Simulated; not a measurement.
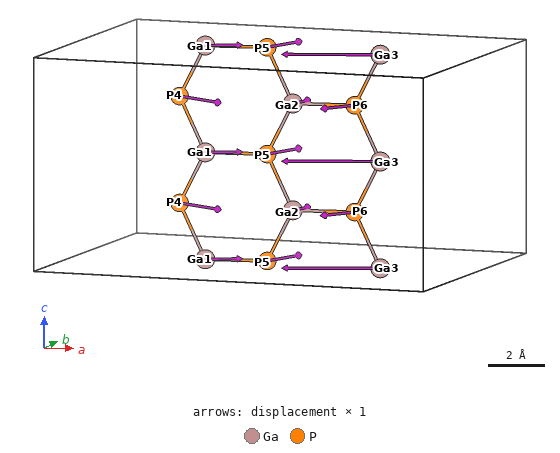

This is a relaxation of a wire of composition GaP. The starting structure is drawn; purple arrows show the displacements (the part carried along by the change of the cell is left out), at their true length.

The picture is a ball-and-stick view of the 2 repeat of the cell, with the vacuum cut short, seen slightly off an axis.

Case: zigzag ribbon, 3 formula units a period, edge spins opposed.

All numbers below come from DFT PBEsol, scalar-relativistic, plane waves, PAW.

Input file:
```yaml
crystal:
  lattice:
    - [16.8, 0.0, 0.0]
    - [0.0, 9.7, 0.0]
    - [0.0, 0.0, 3.8580479786]
  atoms:
    - { symbol: Ga, position: [0.3342674822, 0.4812569252, 0.0] }
    - { symbol: Ga, position: [0.5331465036, 0.4812569252, 0.5] }
    - { symbol: Ga, position: [0.7320255249, 0.4812569252, 0.0], spin: -1.0 }
    - { symbol: P, position: [0.2679744751, 0.5187430748, 0.5], spin: 1.0 }
    - { symbol: P, position: [0.4668534964, 0.5187430748, 0.0] }
    - { symbol: P, position: [0.6657325178, 0.5187430748, 0.5] }
basis:
  ecutwfc: 420
kpoints:
  mp_grid: { grid: [1, 1, 14] }
hamiltonian:
  xc: pbesol
scf:
  occupations: { method: gaussian, width: 0.05 }
output:
  forces: true
  stress: true
  eigenvalues: true
  populations: true
  write_density: true
  write_potential: true
  elf: true
  volumetric_format: npy
magnetization:
  spin_polarized: true
relax:
  adjacent_minimum: "off"
  f_tol: 0.02
  max_steps: 45
  cell: { fix: [a, b, alpha, beta, gamma], stress_tol: 0.03 }
```

Run as
```bash
dft run input.yaml --threads 4 --pin off --max-ram 11264MiB --backend cpu --events-out ev --progress --plain --runs-dir out
```

**Which element moves most?**

Gallium: up to 3.56 Å, against 2.34 Å for phosphorus.

**What happened in the run?**

After 35 accepted moves (39 points after the start) the energy has fallen by 1.173 eV per cell of the calculation. Largest force component: 0.58 eV/Å at the start, 0.011 eV/Å at the end. The line search rejected the trial steps at points 10, 23, 33 of the run, counted from 0. At 1 point the geometry stayed and the basis and grid were re-selected for the new cell (energy shift of 1.1 meV per cell of the calculation at most each time). The atom that moves furthest relative to the layer's centre is Ga3 (3.56 Å). By element the largest moves are Ga 3.56 Å, P 2.34 Å. Along the periodic axis the drawn cell goes c 7.716 → 7.373 Å (−4.4 %). Among the contacts that change: Ga2–P6 2.257 → 2.386 Å, Ga1–P5 2.257 → 2.357 Å, Ga3–P6 2.257 → 2.326 Å, Ga1–P4 2.257 → 2.318 Å. Among the angles between lasting bonds that change: Ga2–P6–Ga3 117.5° → 78.3°, Ga1–P5–Ga2 117.5° → 81.5°, P4–Ga1–P4 117.5° → 105.4°. The program noted that the starting moments weren't kept. The run may lie on a higher electronic state than the lowest, so the end point isn't shown to be the ground-state structure. Cost: 18 min on 4 threads of Arm Neoverse V1, with other jobs on the host, peak memory 1.4 GiB.
